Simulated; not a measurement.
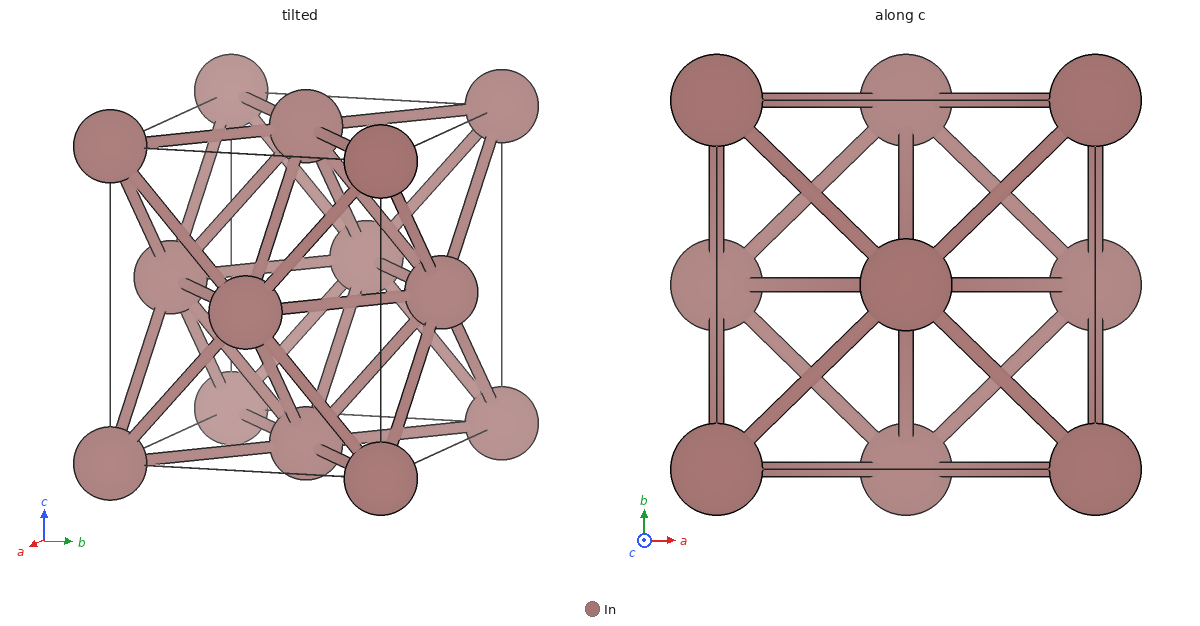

View slightly off an axis and along the c axis, drawn as a ball-and-stick model. The parallelepiped is the drawn cell (a repeat of the simulation cell).

Edges and angles: a = 4.78 Å, b = 4.66 Å, c = 5.11 Å, α = 88.35°, β = 90.00°, γ = 90.00°.

Treated as bonds: In–In up to 3.51 Å (cut-off distances).

How many atoms are there in one cell?

Answer. 4 (indium), counting shared atoms by their share.

What is the undistorted parent?

Answer. Strictly the space group is C2/m (No. 12, within 0.01 Å). It is a distorted form of a face-centred cubic structure, space group Fm-3m (No. 225) within 0.45 Å: face-centred cubic (Cu type).

The structure was taken from a structure as deposited in the Crystallography Open Database. Earlier steps of the study may have refined or changed the cell and positions. It went into a calculation with the program.
